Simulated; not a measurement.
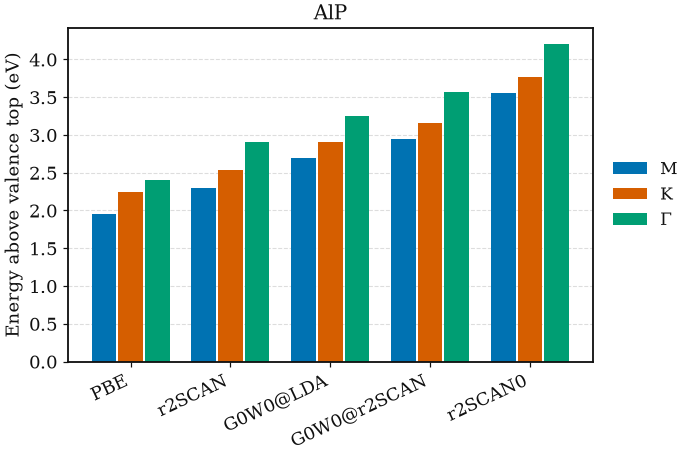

Lowest conduction level at each named k point, counted from the valence-band top at Γ, by several methods on one cell of wurtzite AlP, space group P6_3mc (No. 186), 4 atoms in the cell, relaxed with r2SCAN; a = 3.867 Å, c = 6.352 Å (hexagonal axes). All runs are without spin-orbit coupling and carry no moments.

Q: How do the methods rank at M?

A: From low to high: PBE 1.95, r2SCAN 2.30, G0W0@LDA 2.69, G0W0@r2SCAN 2.95, r2SCAN0 3.55 eV.

Q: Do the methods agree on which of these conduction levels is lowest?

A: Yes: all put it at M.

| method | program | M (eV) | K (eV) | Γ (eV) |
| --- | --- | --- | --- | --- |
| PBE | unnamed code | 1.95 | 2.24 | 2.41 |
| r2SCAN | unnamed code | 2.30 | 2.53 | 2.91 |
| G0W0@LDA | unnamed code | 2.69 | 2.91 | 3.25 |
| G0W0@r2SCAN | unnamed code | 2.95 | 3.16 | 3.57 |
| r2SCAN0 | unnamed code | 3.55 | 3.77 | 4.20 |

Settings. PBE: built-in PAW set, 12×12×4 k mesh, 420 eV cutoff, Fermi-Dirac smearing of 0.02 eV. r2SCAN: built-in PAW set, 12×12×4 k mesh, 500 eV cutoff, fixed occupations. G0W0@LDA: LDA, built-in PAW set, 6×6×2 k mesh, 420 eV cutoff, fixed occupations, G0W0 with empty bands 309, screening cutoff 140 eV and frequency treatment contour deformation. G0W0@r2SCAN: r2SCAN, built-in PAW set, 6×6×2 k mesh, 500 eV cutoff, fixed occupations, G0W0 with empty bands 309, screening cutoff 140 eV and frequency treatment contour deformation. r2SCAN0: built-in PAW set, 6×6×4 k mesh, 500 eV cutoff, fixed occupations.

These are five of the 11 methods that were run on this cell. The usual form of AlP is zincblende. r2SCAN, G0W0@LDA, G0W0@r2SCAN and r2SCAN0: the PAW data sets were made with another functional. LDA, GGA and most meta-GGA functionals understate gaps. G0W0@LDA and G0W0@r2SCAN: the k mesh is coarse, so the values aren't converged. r2SCAN0: the k mesh is thin for exact exchange. The GW values are at finite bands, cutoffs and mesh, short of the basis limit.

Timing: 5 timed runs behind this (inputs of 4 atoms) took 7 s to 2.4 min of wall time each (median 1.8 min), on 2 threads of Arm Neoverse V1 or Intel Xeon Platinum 8488C (Sapphire Rapids). For example: PBE band structure, 7 s; r2SCAN single point, 12 s; r2SCAN0 single point, 1.8 min. Launch command of the longest: `dft run input.yaml --threads 2 --pin off --max-ram 3686MiB --backend cpu --events-out ev --progress --plain --runs-dir out`. The times give a sense of scale, and aren't a controlled comparison. The hosts were shared, so the times are rough. The program was a development build.
